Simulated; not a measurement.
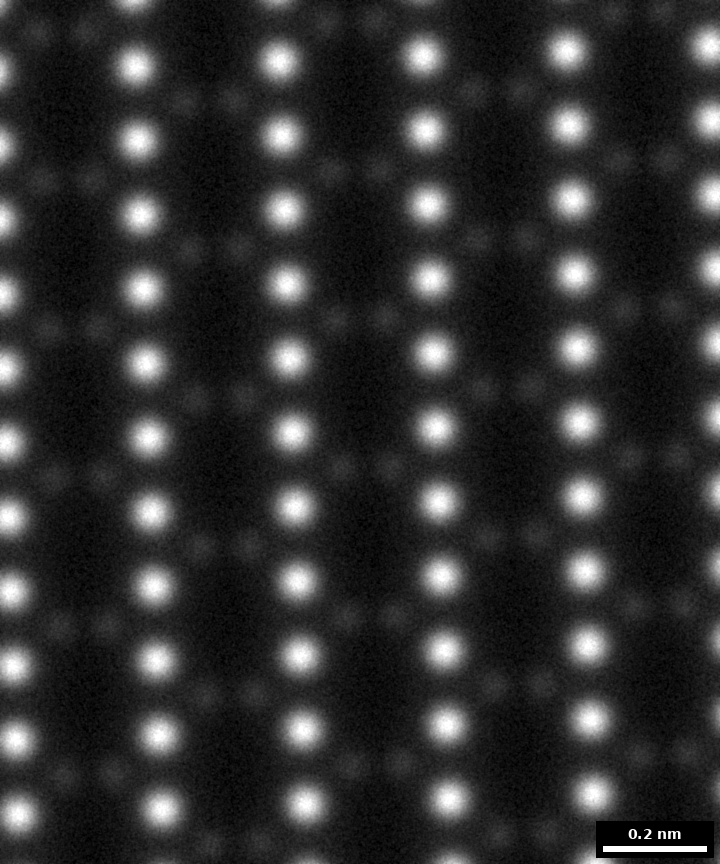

Z-contrast image of PW. Simulated incoherent Z contrast: every atom adds Z^1.7 spread by a probe of 0.50 Å full width; channelling and multiple scattering are left out. The probe carries 25 % of its weight in a tail 2.5 times as wide. The display is stretched by a gamma of 0.65; percentages refer to the linear signal. Shot noise was added.

**Measure the repeat of the pattern.**

The pattern repeats on a centred rectangular net of 2.9 × 5.6 Å.

**What is the plane group of the image?**

c2mm: perpendicular mirror lines on a centred net, with further twofold points between them.

**How many columns does the smallest repeating cell hold, and how many levels of brightness?**

4 columns in the primitive cell of 8.1 Å², with 2 levels of brightness (about 100, 5 % of the brightest, counted from the darkest point).

The crystal is PW (P6_3/mmc, No. 194) seen along [101]. Atomic positions: coordinates from a relaxation with the program, DFT PBE, scalar-relativistic, plane waves, PAW; the starting structure was generated, so it need not be a known form of this composition.

Cost: the PBE elastic-constant run behind this (4 atoms in its input) needed 2.8 min (wall time) on 2 threads (processor not recorded). The program was a development build.
